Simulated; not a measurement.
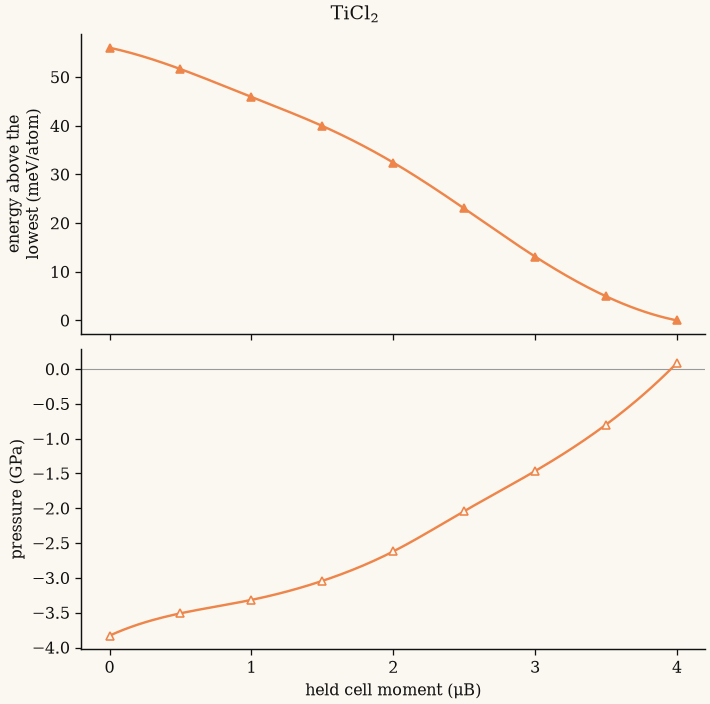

The plot gives the computed energy above the lowest and pressure against held cell moment for TiCl₂, space group P4_2/mnm (No. 136) (cell built by us, not taken from a database).

Cell as given: a = 5.941 Å, b = 5.941 Å, c = 3.516 Å, α = 90.00°, β = 90.00°, γ = 90.00°; 6 atoms.

Computed with an electronic-structure code: fixed-spin-moment curve at fixed atoms: the total collinear moment of the cell is held, energies count from the lowest point of the curve, pressure is positive in compression; plane-wave DFT of a periodic cell. Level: PBEsol, collinear spin.

cell charge 0 e; exact exchange fraction 0; potentials PAW default; wave cutoff 420 eV; k mesh 6x6x10; k shift none; occupation rule Gaussian; occupation width 0.1 eV.

Give the values behind the plot as a table.

```
held cell moment (μB)  energy above the lowest (meV/atom)  pressure (GPa)
                  0.0                                56.0          -3.830
                  0.5                                51.7          -3.509
                  1.0                                45.9          -3.316
                  1.5                                40.0          -3.043
                  2.0                                32.4          -2.620
                  2.5                                23.0          -2.041
                  3.0                                13.1          -1.465
                  3.5                                 4.9          -0.798
                  4.0                                 0.0           0.088
```

Note: one run started without moments.

Cost: 9 timed runs behind this (PBEsol single point; inputs of 6 atoms) took 15 to 44 s of wall time each (median 34 s), on one thread of Arm Neoverse V2. Launch command: `dft run input.yaml --threads 1 --pin off --max-ram 2560MiB --backend cpu --events-out ev --progress --plain --runs-dir out`. The hosts were shared, and the program was a development build.
